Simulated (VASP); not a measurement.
```
CELL_PARAMETERS angstrom
3.16000 0.00000 0.00000
-1.58000 2.73664 0.00000
0.00000 0.00000 33.42400
ATOMIC_POSITIONS crystal
S 0.66667 0.33333 0.26927
S 0.66667 0.33333 0.36291
S 0.33333 0.66667 0.45318
S 0.33333 0.66667 0.54682
S 0.66667 0.33333 0.63709
S 0.66667 0.33333 0.73073
Mo 0.33333 0.66667 0.31609
Mo 0.66667 0.33333 0.50000
Mo 0.33333 0.66667 0.68391
```

Theory: VASP, Kohn-Sham DFT of a periodic cell, PBE, spin-orbit coupling, VASP PAW PBE potentials, recommended.

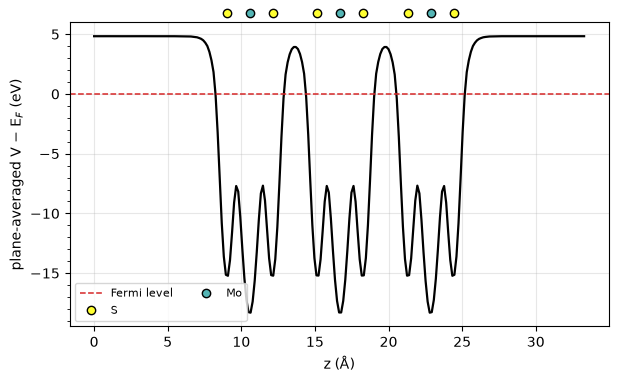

MoS$_{2}$. Plane average of the electrostatic potential (local pseudopotential plus Hartree) felt by an electron across the slab. Circles mark the heights of the atoms.

Core electrons are frozen (PAW), and the valence fields are smoothed inside the atomic spheres.

How far above the Fermi level of the calculation is the vacuum level?

4.8 eV. The slab has a gap, so the Fermi level lies inside it and this isn't a work function in the metallic sense.

What are the slab's thickness and the vacuum gap?

The outermost nuclei are 15.4 Å apart, in 9 atomic planes; the empty part of the cell is 18.0 Å wide.

Timing: the VASP run behind this took 24 min (wall time) on one MPI rank of Intel Xeon 6975P-C (Granite Rapids). The command was `mpirun -np 1 vasp_ncl > vasp.out`. The host was shared, so the time is rough.
